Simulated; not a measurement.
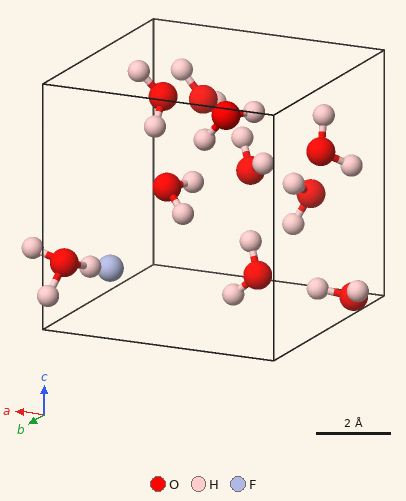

Starting frame of a dynamics run of a periodic cell with 10 H2O + 1 HF at 0.995 g/cm³. It starts from the last geometry of an earlier run, with fresh velocities. A ball-and-stick model of the simulation cell, seen from a free direction.

Method: DFT PBE, scalar-relativistic, plane waves, PAW.

Input file:
```yaml
accuracy: low
crystal:
  lattice:
    - [6.938232, 0.0, 0.0]
    - [0.0, 6.938232, 0.0]
    - [0.0, 0.0, 6.938232]
  atoms:
    - { symbol: O, position: [0.01195544, 0.2396823, 0.05553487] }
    - { symbol: H, position: [0.14662446, 0.2838188, 0.08205806] }
    - { symbol: H, position: [-0.05759503, 0.34781488, 0.11465103] }
    - { symbol: O, position: [0.5904487, 0.72059277, 0.55476295] }
    - { symbol: H, position: [0.54280167, 0.58544636, 0.54580188] }
    - { symbol: H, position: [0.48640726, 0.79254508, 0.47814051] }
    - { symbol: O, position: [0.33420749, 0.43476891, 0.15273791] }
    - { symbol: H, position: [0.43836391, 0.43865619, 0.06217813] }
    - { symbol: H, position: [0.38588637, 0.3906191, 0.27269899] }
    - { symbol: O, position: [0.93446752, -0.06951321, 0.25903495] }
    - { symbol: H, position: [0.9548108, 0.03464553, 0.14876264] }
    - { symbol: H, position: [1.06965799, -0.06610898, 0.30308815] }
    - { symbol: O, position: [0.73835671, 1.08351081, 0.72463957] }
    - { symbol: H, position: [0.74858635, 0.95158875, 0.67765883] }
    - { symbol: H, position: [0.82665137, 1.0934649, 0.83707091] }
    - { symbol: O, position: [0.33534252, -0.04843626, 0.35660139] }
    - { symbol: H, position: [0.35170636, 0.07318901, 0.42734852] }
    - { symbol: H, position: [0.39587612, -0.01501574, 0.23421162] }
    - { symbol: O, position: [0.0867224, 0.38096526, 0.67323576] }
    - { symbol: H, position: [0.09705648, 0.33280677, 0.80715865] }
    - { symbol: H, position: [-0.00699711, 0.29914339, 0.60663868] }
    - { symbol: O, position: [0.2632234, 0.86913864, 0.92734151] }
    - { symbol: H, position: [0.35575206, 0.86976441, 0.81706047] }
    - { symbol: H, position: [0.19818442, 0.75185917, 0.91909671] }
    - { symbol: O, position: [0.70523175, 0.51587872, 0.85493749] }
    - { symbol: H, position: [0.69084689, 0.61942808, 0.76162204] }
    - { symbol: H, position: [0.79113108, 0.55623949, 0.95777967] }
    - { symbol: O, position: [0.43988174, 0.27857565, 0.52475167] }
    - { symbol: H, position: [0.50517442, 0.21757917, 0.63380033] }
    - { symbol: H, position: [0.34284356, 0.36648329, 0.58855192] }
    - { symbol: F, position: [0.88983538, 0.60849818, 0.15679201] }
    - { symbol: H, position: [0.89783445, 0.77252722, 0.20541618] }
basis:
  ecutwfc: 420.0
kpoints:
  mp_grid: { grid: [1, 1, 1] }
hamiltonian:
  xc: pbe
scf:
  occupations: { method: fermi_dirac, width: 0.02 }
  lower_state_search: "off"
md:
  timestep: 0.75
  n_steps: 400
  ensemble: nvt_langevin
  temperature: 350.0
  initial_velocities: maxwell_boltzmann
  seed: 648703
  friction: 0.05
```

Launched with:
```bash
dft run input.yaml --threads 1 --pin off --max-ram 3072MiB --backend cpu --events-out ev --progress --plain --runs-dir out
```

Predict how the run goes.

The mean temperature in the second half is 385 K (standard deviation 56 K). The potential energy still changes at the end, so equilibrium isn't shown. The potential energy in the second half lies on average 2.2 meV per atom above the first frame. Root-mean-square distances from the starting positions over the second half, with the common drift of all atoms taken out: F 0.70 Å, H 0.60 Å, O 0.41 Å. The heavy atoms stay within a fraction of a molecule's size of their starting places; so short a run doesn't tell a liquid from a solid.

Along the run (each row but the first and the last is the mean over the interval that it begins):

| time (fs) | potential energy (meV/atom) | T (K) |
| --- | --- | --- |
| 0.0 | 0.0 | 339 |
| 37.5 | 14.7 | 400 |
| 75.0 | 8.3 | 381 |
| 112.5 | -1.7 | 361 |
| 150.0 | -5.6 | 351 |
| 187.5 | -1.7 | 353 |
| 225.0 | 7.2 | 398 |
| 262.5 | 8.7 | 438 |
| 300.0 | 12.2 | 352 |

The paths of the atoms:

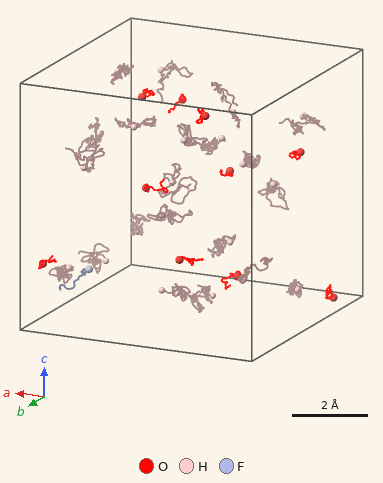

Limits of the set-up: the program's low-accuracy preset was used; the periodic images lie only 6.9 Å apart, so the values are limited by the cell's size.

The run took 13 min on 1 thread of Arm Neoverse V1 (shared host), peak memory 0.38 GiB.
